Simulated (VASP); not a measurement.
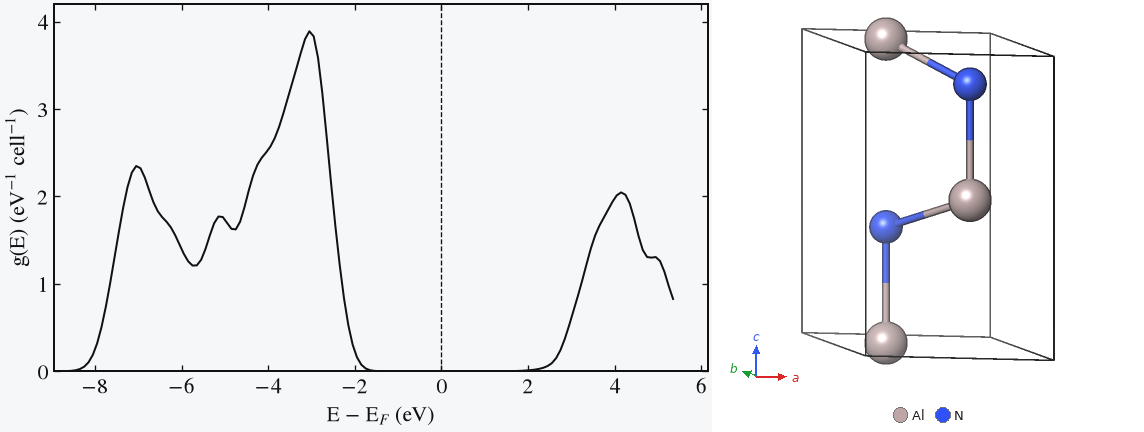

Density of states, beside the structure. Energies are counted from the Fermi level, put mid-gap where there is a gap. The DOS curve is built from the levels of the k mesh with Gaussians 0.55 eV wide, which also blur the band edges; ripples of that width can come from the mesh.

System: wurtzite AlN, space group P6_3mc (No. 186), 4 atoms in the cell.

```cif
data_structure
_symmetry_space_group_name_H-M 'P6_3mc'
_symmetry_Int_Tables_number 186
_cell_length_a 3.1128
_cell_length_b 3.1128
_cell_length_c 4.9828
_cell_angle_alpha 90.000
_cell_angle_beta 90.000
_cell_angle_gamma 120.000
_cell_volume 41.81
loop_
_atom_site_label
_atom_site_type_symbol
_atom_site_symmetry_multiplicity
_atom_site_Wyckoff_symbol
_atom_site_fract_x
_atom_site_fract_y
_atom_site_fract_z
_atom_site_occupancy
Al1 Al 2 b 0.33333 0.66667 0.99653 1
N1 N 2 b 0.33333 0.66667 0.37847 1
```

VASP 6.6.1; PBEsol, VASP PAW PBE potentials, release 64 (Al, N), no spin polarisation, no spin-orbit coupling, 12×12×5 k mesh, 520 eV cutoff.

Metal or insulator, going by the density of states?

Answer. There is a gap; over the k points computed it is 4.12 eV (direct to within 0.02 eV).

Where is the tallest peak of the filled states in the window?

Answer. Within the window shown, the tallest peak of the filled states lies 1.0 eV under the valence-band top, at about 3.9 states per eV and cell.

The PAW data sets were made with another functional. LDA, GGA and most meta-GGA functionals understate gaps.

The PBEsol band structure behind this (4 atoms in its input) took 45 s of wall time on one MPI rank of Intel Xeon Platinum 8259CL (Skylake/Cascade Lake). Launch command: `mpirun -np 1 vasp_std > vasp.out`. The host was shared, so the time is rough.
